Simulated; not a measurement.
The calculation's input:

```
crystal:
  lattice:
    - [4.2524400684, -2.89e-08, 0.0]
    - [-2.1262200092, 3.6827211418, 0.0]
    - [0.0, 0.0, 9.7057662]
  atoms:
    - { symbol: Sb, position: [0.0, 0.0, 0.789208] }
    - { symbol: Sb, position: [0.0, 0.0, 0.210792] }
    - { symbol: Sb, position: [0.3333333333, 0.6666666667, 0.626989] }
    - { symbol: Sb, position: [0.6666666667, 0.3333333333, 0.373011] }
basis:
  ecutwfc: 420
kpoints:
  mp_grid: { grid: [12, 12, 6] }
  band_path:
    path:
      - [[0.0, 0.0, 0.0], [0.5, 0.0, 0.0], [0.33333333, 0.33333333, 0.0], [0.0, 0.0, 0.0], [0.0, 0.0, 0.5], [0.5, 0.0, 0.5], [0.33333333, 0.33333333, 0.5], [0.0, 0.0, 0.5]]
      - [[0.5, 0.0, 0.5], [0.5, 0.0, 0.0]]
      - [[0.33333333, 0.33333333, 0.5], [0.33333333, 0.33333333, 0.0]]
    npoints: 14
hamiltonian:
  xc: pbe
scf:
  occupations: { method: gaussian, width: 0.1 }
  n_extra_bands: 10
output:
  forces: true
  stress: true
  eigenvalues: true
  populations: true
  dos: { projected: true, de: 0.02, nscf_kmesh: { grid: [15, 15, 8] } }
  bader: true
  write_density: true
  write_potential: true
  elf: true
  volumetric_format: npy
```

Launched as:

```sh
dft run input.yaml --threads 1 --pin off --max-ram 3072MiB --backend cpu --events-out ev --progress --plain --runs-dir out
```

Below, planes, directions and counts refer to the conventional cell (a = 4.25 Å, b = 4.25 Å, c = 9.71 Å, α = 90.00°, β = 90.00°, γ = 120.00°).

Space group P-3m1; a structure generated by program, which may or may not match a known phase.

Method: DFT PBE, scalar-relativistic, plane waves, PAW.

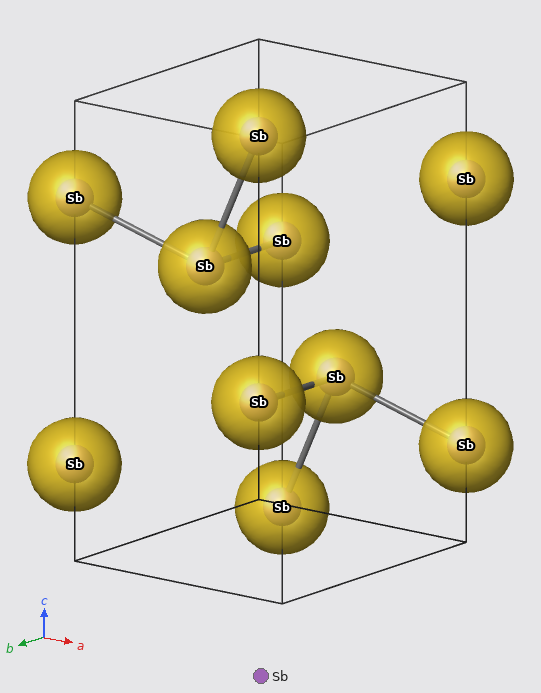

Sb. Isosurface of the valence charge density (pseudo) at 0.8 e/Å³ (yellow), seen at an oblique angle. Sticks mark near contacts.

The density is the valence pseudo-density of a PAW calculation; it isn't the true density close to the nuclei.

Which contacts does the surface bridge?

Answer. At this value the density breaks into separate islands; it holds about 65 % of the electrons treated as valence (semicore included). It bridges none of the near contacts. It is pinched off along the shortest Sb–Sb (2.92 Å) contacts. On the grid the lowest density along these lines, outside the cores, is 0.35 e/Å³ (Sb–Sb, 2.92 Å).

The PBE single point behind this (4 atoms in its input) took 79 s on one thread of Intel Xeon 6975P-C (Granite Rapids), with a peak memory of 0.94 GiB. The host was shared with other jobs. The program was a development build.
